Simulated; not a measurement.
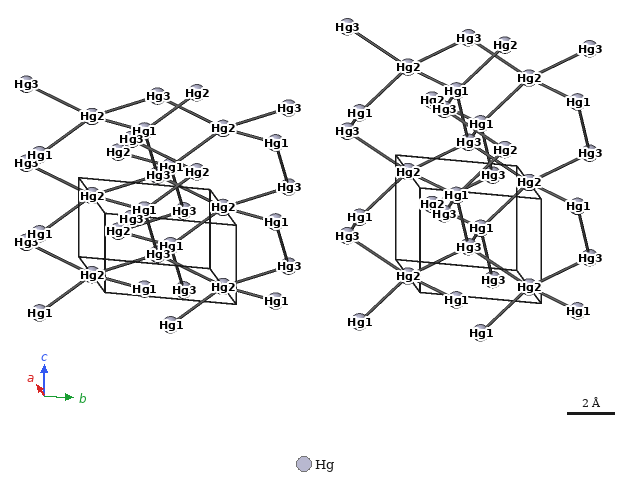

Two geometries of solid Hg (built on the random type) (coarse preliminary run), drawn at one scale. One is the start of a relaxation, the other its converged end. Style: ball-and-stick. Shown: the cell of the calculation, repeated 1 × 1 × 2 with one cell outlined, from a free direction.

Theory: DFT PBE, scalar-relativistic, plane waves, PAW. Settings: plane-wave cutoff 420 eV; k-point mesh 6 × 6 × 4; occupations gaussian; smearing width 0.1 eV; no spin polarisation; cell and atoms relaxed; force threshold 0.04 eV/Å; at most 70 steps.

Which of the two is the end point?

The left one is the relaxed one. Case: random cell with space group P6_222 (No. 180). The energy falls by 37.9 meV per atom in 7 accepted moves (9 points after the start). All forces vanish by symmetry, so only the cell relaxes. Pressure: −0.27 GPa at the start and −0.08 GPa at the end. The line search rejected the trial step at point 7 of the run, counted from 0. At 1 point the geometry stayed and the basis and grid were re-selected for the new cell (energy shift of 0.1 meV per atom at most each time). No atom moves by more than 0.005 Å relative to the cell. The drawn cell changes as follows: a = b 5.469 → 5.922 Å (+8.3 %), c 4.618 → 3.495 Å (−24.3 %); the volume changes by −11.2 %. Some distances before and after: Hg1–Hg2 3.138 → 3.182 Å. Among the angles between lasting bonds that change: Hg2–Hg1–Hg2 121.2° → 137.0°, Hg2–Hg1–Hg3 82.0° → 72.6°, Hg2–Hg1–Hg3 128.3° → 124.5°. The space group stays P6_222 (No. 180).

The PBE cell relaxation behind this (3 atoms in its input) needed 70 s of wall time on one thread (processor not recorded). The program was a development build.
